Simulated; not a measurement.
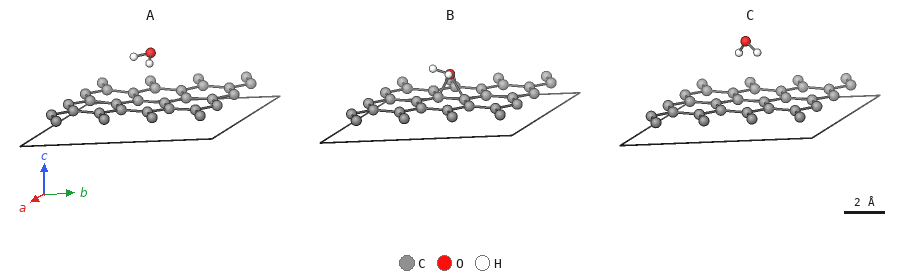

3 geometries from one relaxation of a slab of composition H2C32O, in shuffled order. Style: ball-and-stick. Shown: the cell of the calculation, outlined in the plane, without the vacuum (origin shifted), slightly off an axis.

It is H2O on graphene monolayer, set down by a guess. The run was meant to prepare an end point of a later path (molecule hop) calculation, from a guessed geometry; whether the relaxed structure still is that end point isn't judged here.

These are results of DFT PBE-D3(BJ), scalar-relativistic, plane waves, PAW, not measurements. (plane-wave cutoff 420 eV; k-point mesh 2 × 2 × 1; occupations fermi dirac; smearing width 0.02 eV; no spin polarisation; atoms relaxed in a fixed cell; force threshold 0.03 eV/Å; at most 60 steps)

Order the frames from highest to lowest energy.

Answer. B, A, C. They are steps 0, 6, 22, at +9.711 eV per cell of the calculation, +0.320 eV per cell of the calculation relative to the last. After 20 accepted moves (22 points after the start) the energy has fallen by 9.711 eV per cell of the calculation. The largest force component goes from 16 to 0.023 eV/Å. The line search rejected the trial steps at points 12, 14 of the run, counted from 0. The forces were under the threshold at step 13 (counted from 0), but the run went on from there. The O atom moves most relative to the structure's centre: 2.08 Å at 23° to the normal (+c side). By element the largest moves are O 2.08 Å, H 1.43 Å, C 0.15 Å. The cell doesn't change. Some distances before and after: C–O 1.448 → 3.543 Å, C–O 1.487 → 3.520 Å, H–O 0.959 → 0.970 Å. Near contacts open: C–O (1.45 → 3.54 Å), C–O (1.49 → 3.52 Å). Cost: 82 s on 2 threads of AMD EPYC 9B45 (Zen 5), with other jobs on the host, peak memory 1.8 GiB.
